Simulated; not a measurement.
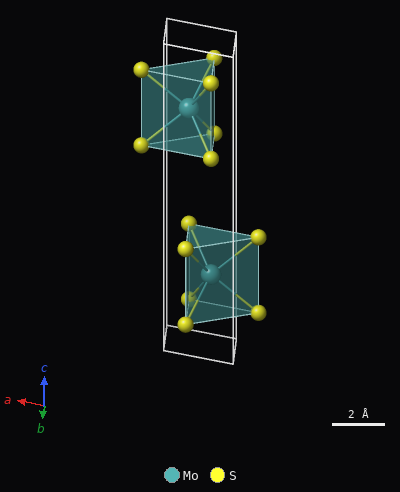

Figure 1. The structure as given in the input (polyhedral view of the cell of the calculation, seen at an oblique angle; polyhedra are completed across the faces of the cell).

# MoS2: band-structure calculation

The run: band-structure calculation of MoS2 (P6₃/mmc, 6 atoms in the cell). Method and program: DFT, r2SCAN with spin-orbit coupling, plane waves, PAW.

The structure was built on a prototype by a generator. The geometry comes from this level: r2scan-rvv10 (a point of a series of strains). It belongs to a series of runs on one base structure; here: hydrostatic strain +1.0%.

**Input**
```yaml
crystal:
  lattice:
    - [3.2047501286, 0.0, 0.0]
    - [-1.6023750643, 2.7753950241, 0.0]
    - [0.0, 0.0, 12.5602549188]
  atoms:
    - { symbol: Mo, position: [0.3333333333, 0.6666666667, 0.25] }
    - { symbol: Mo, position: [0.6666666667, 0.3333333333, 0.75] }
    - { symbol: S, position: [0.6666666667, 0.3333333333, 0.3731514361] }
    - { symbol: S, position: [0.6666666667, 0.3333333333, 0.1268485639] }
    - { symbol: S, position: [0.3333333333, 0.6666666667, 0.8731514361] }
    - { symbol: S, position: [0.3333333333, 0.6666666667, 0.6268485639] }
kpoints:
  mp_grid: { grid: [12, 12, 2] }
  band_path:
    path:
      - [0.0, 0.0, 0.0]
      - [0.5, 0.0, 0.0]
      - [0.3333333333, 0.3333333333, 0.0]
      - [0.0, 0.0, 0.5]
      - [0.5, 0.0, 0.5]
      - [0.3333333333, 0.3333333333, 0.5]
    npoints: 1
hamiltonian:
  xc: r2scan
scf:
  occupations: { method: fermi_dirac, width: 0.02 }
  n_extra_bands: 10
magnetization:
  noncollinear: true
  spin_orbit: true
output:
  forces: true
  stress: true
  eigenvalues: true
  write_density: true
  write_potential: true
  elf: true
  volumetric_format: npy
```

Hardware: 1 × NVIDIA H100 80GB HBM3, 2 threads of AMD EPYC (Zen 3), 144 GiB of memory available, shared host.

**What the program printed**
```
scf.n_extra_bands = 10 over 52 filled bands (N_el = 52.0): the run solves 62 bands
Engine: dft, x86_64-unknown-linux-gnu
Pseudopotentials: kind: paw_fr
Pseudopotential: Mo, paw_fr, valence charge 14, recommended cutoff 500 eV (meta_gga), Mo.paw#standard-fr
Pseudopotential: S, paw_fr, valence charge 6, recommended cutoff 500 eV (meta_gga), S.paw#standard-fr
Functional definition: r2SCAN
  parameter k0 = 0.174
  parameter k1 = 0.065
  parameter a1 = 4.9479
  exchange = r2scan_x(k0 = k0, k1 = k1, a1 = a1)
  correlation = r2scan_c
non-collinear run that drives no moment, with spin-orbit: no starting moment large enough to seed its density (crystal.atoms[].spin), no starting occupations that ask for one, no magnetisation constraint and no magnetic field, so the semilocal B_xc is pinned to zero
Crystal: 6 atoms, lattice volume = 111.717 Å³
Basis set: ecut = 500 eV, 2835 PW (Γ), exchange–correlation on 96×96×384 points (64 copies of the dense FFT grid, shifted against one another)
Bands: 62, of which v1, the nominal top of the filled ones, is band 52 counted from 1 (51 counted from 0)
Symmetry: 24 space group operations + 24 with time reversal
Magnetic group: BNS 194.264 (UNI 1494), of the structure as read, at distance tolerance 4.8e-5 Å
k-points: 38 of 288
Projection manifold: j_resolved (fully-relativistic pseudo-atomic orbitals)
Non-local potential: Mo, projectors of the file, l = 0: 3, l = 1: 4, l = 2: 4, l = 3: 2
Non-local potential: S, projectors of the file, l = 0: 2, l = 1: 4, l = 2: 4
PAW form: soft (Blöchl's): semilocal exchange-correlation on the pseudo side does not see the compensation charge
PAW frozen core: Mo, regenerated for the run's functional (the file was generated under x = pbe(κ = 0.804, μ = 0.2195149727645171), c = pbe(β = 0.06672455060314922))
PAW frozen core: S, regenerated for the run's functional (the file was generated under x = pbe(κ = 0.804, μ = 0.2195149727645171), c = pbe(β = 0.06672455060314922))
PAW one-centre angular grid: Mo, 590 points (default); XC on 224 Gauss nodes
PAW one-centre angular grid: S, 302 points (default); XC on 160 Gauss nodes
Initial density: superposition of atomic densities (chi_scale 0.1, normalization cell, long waves kept (reshape's long-wave potential 0.08 eV rms))
Initial wavefunctions: pseudopotential atomic-orbital guess
Functional: x = r2scan, c = r2scan; τ floored in thin density (d = 2e-4 eV/Å³)
SCF iter   1: F=—  HF=-13552.737295 eV  |F-HF|=—  |Δ(HF+E_count)|=         —  Δρ=6.26e-2  dr2=5.39e0  dr2_τ=8.25e-2  dr2_m=0.00e0 (ungated)  ethr=3.10e-3  |M|=0.00e0 ∫|m|=0.00e0 μB  |m|>n=0.0e0 m-floor=0.0e0 τ_xc=0.0e0  β_m=0.30  ⟨swp⟩=6.2  Hψ=5286  notcnv=0
preconditioner: auto → Resta (q_TF=auto, 2.402 Å⁻¹)  ε∞=7.3  [insulator: Δε(μ)=0.783 eV  Ē_g=8.411 eV  σ=0.020 eV  W_gap=1.00  n_scr=26 (ndim 8)  ℏωp=21.1 eV  f_vac=0.006  D(μ)=0.00/eV (n_scr^D=0)  ε∞_Penn≈7.3]
spin=Noncollinear: Resta preconditioning applied to the charge; magnetization (m_x, m_y, m_z) channels mix plain (no charge-response kernel on spin).
SCF iter   2: F=—  HF=-13552.018448 eV  |F-HF|=—  |Δ(HF+E_count)|=   7.19e-1  Δρ=3.75e-2  dr2=1.92e0  dr2_τ=2.18e-2  dr2_m=0.00e0 (ungated)  ethr=3.10e-3  |M|=0.00e0 ∫|m|=0.00e0 μB  |m|>n=0.0e0 m-floor=0.0e0 τ_xc=0.0e0  β_m=0.47  ⟨swp⟩=2.3  Hψ=2126  notcnv=0  defer=108
SCF iter   3: F=—  HF=-13551.678217 eV  |F-HF|=—  |Δ(HF+E_count)|=   3.40e-1  Δρ=1.48e-2  dr2=3.86e-1  dr2_τ=1.96e-3  dr2_m=0.00e0 (ungated)  ethr=3.10e-3  |M|=0.00e0 ∫|m|=0.00e0 μB  |m|>n=0.0e0 m-floor=0.0e0 τ_xc=0.0e0  β_m=0.70  ⟨swp⟩=2.2  Hψ=1867  notcnv=0  defer=108
SCF iter   4: F=—  HF=-13551.654242 eV  |F-HF|=—  |Δ(HF+E_count)|=   2.40e-2  Δρ=3.44e-3  dr2=1.67e-2  dr2_τ=1.01e-4  dr2_m=0.00e0 (ungated)  ethr=7.42e-4  |M|=0.00e0 ∫|m|=0.00e0 μB  |m|>n=0.0e0 m-floor=0.0e0 τ_xc=0.0e0  β_m=0.85  ⟨swp⟩=2.7  Hψ=1980  notcnv=0  defer=102
SCF iter   5: F=—  HF=-13551.656943 eV  |F-HF|=—  |Δ(HF+E_count)|=   2.70e-3  Δρ=1.81e-3  dr2=8.02e-3  dr2_τ=1.18e-4  dr2_m=0.00e0 (ungated)  ethr=3.21e-5  |M|=0.00e0 ∫|m|=0.00e0 μB  |m|>n=0.0e0 m-floor=0.0e0 τ_xc=0.0e0  β_m=0.92  ⟨swp⟩=2.2  Hψ=2303  notcnv=0  defer=102
SCF iter   6: F=—  HF=-13551.656104 eV  |F-HF|=—  |Δ(HF+E_count)|=   8.38e-4  Δρ=2.30e-4  dr2=9.70e-5  dr2_τ=1.53e-6  dr2_m=0.00e0 (ungated)  ethr=1.54e-5  |M|=0.00e0 ∫|m|=0.00e0 μB  |m|>n=0.0e0 m-floor=0.0e0 τ_xc=0.0e0  β_m=0.96  ⟨swp⟩=2.0  Hψ=1716  notcnv=0  defer=102
SCF iter   7: F=—  HF=-13551.656202 eV  |F-HF|=—  |Δ(HF+E_count)|=   9.82e-5  Δρ=5.94e-5  dr2=5.00e-6  dr2_τ=4.74e-8  dr2_m=0.00e0 (ungated)  ethr=1.86e-7  |M|=0.00e0 ∫|m|=0.00e0 μB  |m|>n=0.0e0 m-floor=0.0e0 τ_xc=0.0e0  β_m=0.98  ⟨swp⟩=2.0  Hψ=1696  notcnv=0  defer=102
SCF iter   8: F=—  HF=-13551.656206 eV  |F-HF|=—  |Δ(HF+E_count)|=   3.21e-6  Δρ=9.49e-6  dr2=1.14e-7  dr2_τ=1.38e-9  dr2_m=0.00e0 (ungated)  ethr=9.61e-9  |M|=0.00e0 ∫|m|=0.00e0 μB  |m|>n=0.0e0 m-floor=0.0e0 τ_xc=0.0e0  β_m=0.99  ⟨swp⟩=2.1  Hψ=1803  notcnv=0  defer=102
SCF iter   9: F=-13551.656206 eV  HF=-13551.656206 eV  |F-HF|=9.13e-10  |Δ(HF+E_count)|=   1.07e-7  Δρ=1.45e-6  dr2=2.51e-9  dr2_τ=7.84e-11  dr2_m=0.00e0 (ungated)  ethr=1.92e-10  |M|=0.00e0 ∫|m|=0.00e0 μB  |m|>n=0.0e0 m-floor=0.0e0 τ_xc=0.0e0  ⟨swp⟩=17.3  Hψ=12821  notcnv=0
SCF 1 converged in 9 iterations: F = -13551.656206 eV  dr2 = 2.51e-9
  greatest PAW one-centre occupation: 0.996 electrons in one spin orbital (limit 2), on the Mo atom at site 1 (counted from 0), in its partial waves of l = 0
```

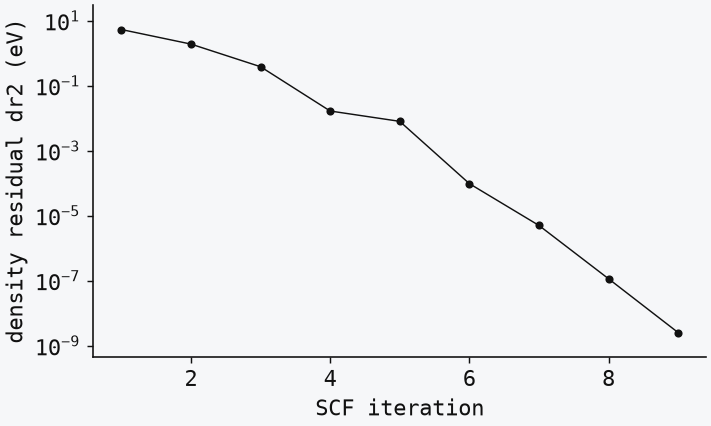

Figure 2. Convergence of the self-consistent field: density residual dr2 against the SCF iteration. The residual falls at every step.

```
NSCF: frozen V_eff on 6 k-points
SCF converged after 9 iterations
Magnetization: |M| = 0.0000 μB,  M = (+0.0000, +0.0000, +0.0000) μB
Absolute magnetization: 0.0000 μB (∫|m|)
  site 0: m = (+0.0000, +0.0000, +0.0000) μB, |m| = 0.0000 μB  (R = 0.99 Å)
  site 1: m = (+0.0000, +0.0000, +0.0000) μB, |m| = 0.0000 μB  (R = 0.99 Å)
  site 2: m = (+0.0000, +0.0000, +0.0000) μB, |m| = 0.0000 μB  (R = 0.99 Å)
  site 3: m = (+0.0000, +0.0000, +0.0000) μB, |m| = 0.0000 μB  (R = 0.99 Å)
  site 4: m = (+0.0000, +0.0000, +0.0000) μB, |m| = 0.0000 μB  (R = 0.99 Å)
  site 5: m = (+0.0000, +0.0000, +0.0000) μB, |m| = 0.0000 μB  (R = 0.99 Å)
Free energy (F): -13551.656206 eV
Harris-Foulkes:  -13551.656206 eV  (|F-HF|=9.13e-10)
Internal energy: -13551.656206 eV  (E = F + TS)
E sigma→0 (E₀):  -13551.656206 eV
Fermi energy:    10.601683 eV
--- Per-component energies (eV) ---
  E_band       = -384.978034
  E_kinetic    = 1307.168503
  E_local      = -4129.324184  (includes V_loc(G=0)·N_el)
  E_nonlocal   = 396.012463
  E_hartree    = 1594.165964
  E_xc         = -724.383921
  E_vxc        = -890.765238  (∫ρ·V_xc dr)
  E_paw        = -8858.433577  (= ΣΔE_a)
  E_vpaw       = -307.856242  (= ΣTr[D̂ρ^β])
  E_aug_tail   = 0.000014  (compensation charges beyond the density's cutoff)
  E_vtau       = 51.453681  (kinetic-family band-sum trace: ∫τ·v_τ [+ j·A + Jᵃ·Aᵃ] dr)
  E_ewald      = -3135.980789
  E_core_change = -0.880678  (= ΣΔE_core)
  E_smearing   = -0.000000  (= −TS)
  E_closure    = 0.000000  (closes the sum)
  Σ components = -13551.656206   (vs F -13551.656206, Δ=0.00e0)
--- Forces (eV/Å), atoms counted from 1 ---
  atom   1  Mo     0.00000000    -0.00000000     0.00000000
  atom   2  Mo     0.00000000     0.00000000     0.00000000
  atom   3  S      0.00000000    -0.00000000    -0.04835666
  atom   4  S      0.00000000    -0.00000000     0.04835666
  atom   5  S     -0.00000000     0.00000000    -0.04835666
  atom   6  S     -0.00000000     0.00000000     0.04835666
  max |Σ_I F_I| component: 3.47e-18 eV/Å
--- Stress (GPa, compression-positive) ---
       -1.693666       0.000000       0.000000
        0.000000      -1.693666       0.000000
        0.000000       0.000000       0.466012
  P = ⅓ Tr σ = -0.9738 GPa (-9.738 kbar)
--- Band table (eV; the first three rows and the last of 38) ---
  k-point 0: bands = ["-53.3962", "-53.3962", "-53.3962", "-53.3962", "-28.3656", "-28.3656", "-28.3656", "-28.3656", "-25.9563", "-25.9563", "-25.9563", "-25.9563", "-25.8233", "-25.8233", "-25.8233", "-25.8233", "-5.4087", "-5.4087", "-5.2118", "-5.2118", "-4.0672", "-4.0672", "-3.7334", "-3.7334", "3.1803", "3.1803", "4.0600", "4.0600", "6.5504", "6.5504", "6.5606", "6.5606", "6.6042", "6.6042", "6.6229", "6.6229", "6.7677", "6.7677", "7.6722", "7.6722", "7.7086", "7.7086", "7.7554", "7.7554", "7.7909", "7.7909", "8.7696", "8.7696", "9.1589", "9.1589", "10.1637", "10.1637", "12.2628", "12.2628", "12.2830", "12.2830", "12.3392", "12.3392", "12.3626", "12.3626", "12.5252", "12.5252"]
  k-point 1: bands = ["-53.3962", "-53.3962", "-53.3962", "-53.3962", "-28.3656", "-28.3656", "-28.3656", "-28.3656", "-25.9563", "-25.9563", "-25.9563", "-25.9563", "-25.8234", "-25.8234", "-25.8234", "-25.8234", "-5.3204", "-5.3204", "-5.3204", "-5.3204", "-3.8917", "-3.8917", "-3.8917", "-3.8917", "3.5615", "3.5615", "3.5615", "3.5615", "6.5554", "6.5554", "6.5554", "6.5554", "6.6167", "6.6167", "6.6167", "6.6167", "7.5903", "7.5903", "7.5903", "7.5903", "7.6967", "7.6967", "7.6967", "7.6967", "7.7731", "7.7731", "7.7731", "7.7731", "9.8892", "9.8892", "9.8892", "9.8892", "12.2694", "12.2694", "12.2694", "12.2694", "12.3465", "12.3465", "12.3465", "12.3465", "12.5929", "12.5929"]
  k-point 2: bands = ["-53.3936", "-53.3936", "-53.3936", "-53.3936", "-28.3725", "-28.3725", "-28.3725", "-28.3725", "-25.9591", "-25.9591", "-25.9591", "-25.9591", "-25.8399", "-25.8399", "-25.8399", "-25.8399", "-5.3043", "-5.3043", "-5.1087", "-5.1087", "-4.0220", "-4.0220", "-3.6985", "-3.6985", "3.2984", "3.2984", "4.1744", "4.1744", "6.3507", "6.3507", "6.3678", "6.3678", "6.4841", "6.4841", "6.6904", "6.6904", "6.7048", "6.7048", "7.3325", "7.3325", "7.5542", "7.5542", "7.5848", "7.5848", "7.9044", "7.9044", "8.9202", "8.9202", "9.1505", "9.1505", "9.9635", "9.9635", "12.1898", "12.1898", "12.2319", "12.2319", "12.3336", "12.3336", "12.3862", "12.3862", "12.4356", "12.4356"]
  k-point 37: bands = ["-53.3537", "-53.3537", "-53.3537", "-53.3537", "-28.5008", "-28.5008", "-28.4757", "-28.4757", "-26.1273", "-26.1273", "-26.0765", "-26.0765", "-25.9938", "-25.9938", "-25.9779", "-25.9779", "-3.2116", "-3.2116", "-3.1482", "-3.1482", "-3.0546", "-3.0546", "-3.0508", "-3.0508", "3.8344", "3.8344", "3.8409", "3.8409", "4.6422", "4.6422", "4.6772", "4.6772", "5.2031", "5.2031", "5.2622", "5.2622", "5.5717", "5.5717", "5.5914", "5.5914", "6.5350", "6.5350", "6.5800", "6.5800", "7.1930", "7.1930", "7.2165", "7.2165", "9.3057", "9.3057", "9.4578", "9.4578", "11.0800", "11.0800", "11.0832", "11.0832", "12.6838", "12.6838", "12.7136", "12.7136", "13.0617", "13.0617"]
```

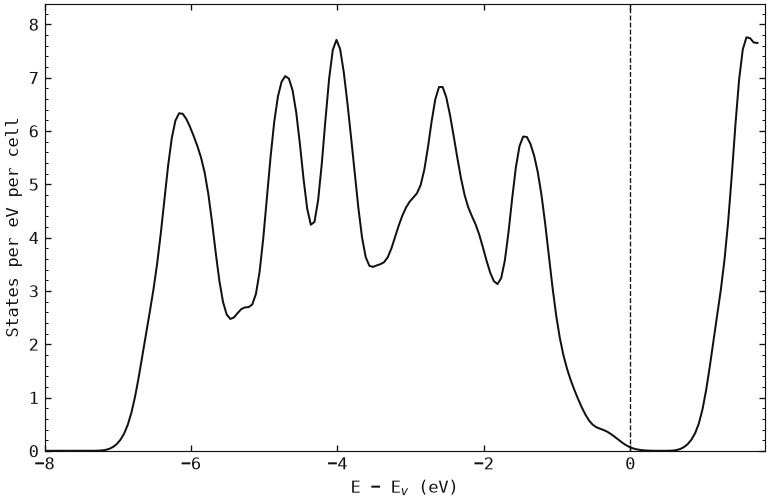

Figure 3. Density of states (the curve is built from the levels of the k mesh with Gaussians 0.3 eV wide, which also blur the band edges), with energies from the valence-band top. There is a gap of 0.92 eV on the k-point mesh. The curves stop near 1.3 eV above the Fermi level, where the computed bands end. Small ripples come from the finite k-point mesh.

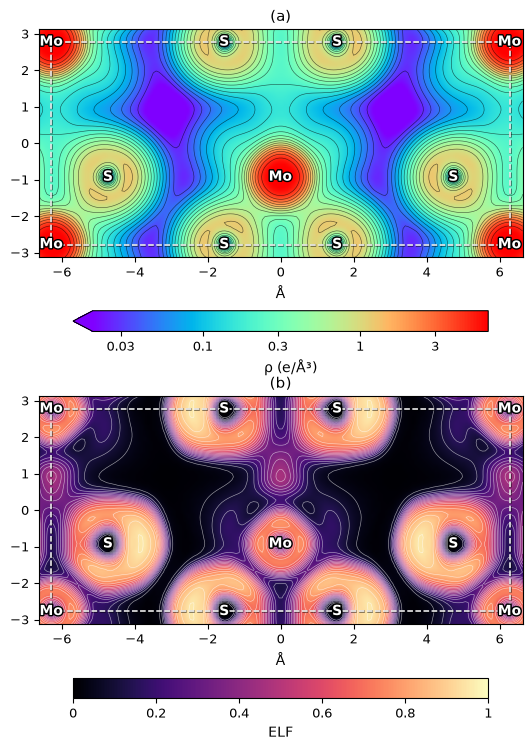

Figure 4. (a) valence charge density (pseudo); (b) ELF on the (110) plane of the conventional cell. The section cuts through Mo and S sites. Mo–S (2.41 Å): ρ at the midpoint is about 0.61 e/Å³; the ELF is about 0.45 at the midpoint. Away from the nuclei the density in this plane falls to 0.01 e/Å³ at its lowest. The strong features right at Mo lie inside the PAW spheres (semicore, d or f shells) and say nothing about bonding. The plotted fields are those of the smooth pseudo-waves, so they aren't physical inside the PAW spheres.

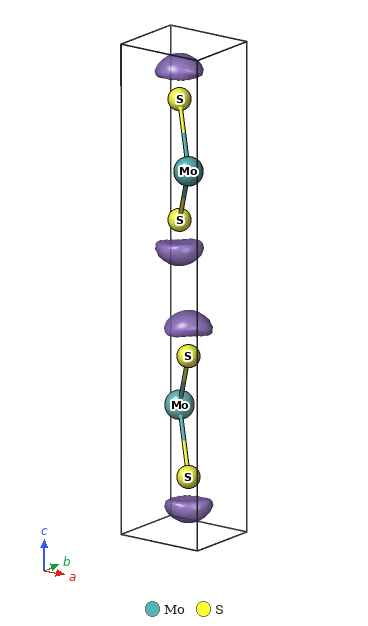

Figure 5. Isosurface of the electron localisation function at 0.9 (purple), seen slightly off an axis. Only the valence region is drawn (cores and ρ < 0.01 e/Å³ removed). Sticks mark near contacts. The outline is the cell set on symmetry axes. Profiles from the grid: Mo–S (2.41 Å): the ELF is about 0.45 at the midpoint.

**Key numbers**

- outcome: converged
- space group (tolerance 0.01 Å): P6₃/mmc (194)
- electrons treated: 52
- free energy: −13551.6562 eV
- Fermi energy: 10.602 eV
- gap on the k-point mesh: 0.92 eV
- net moment of the cell: 0.00 μB
- integrated absolute moment: 0.00 μB
- pressure: −0.97 GPa
- largest force (length of the vector): 0.048 eV/Å
- wall time: 8.1 s (CPU time 12 s)
- peak memory: 1.6 GiB
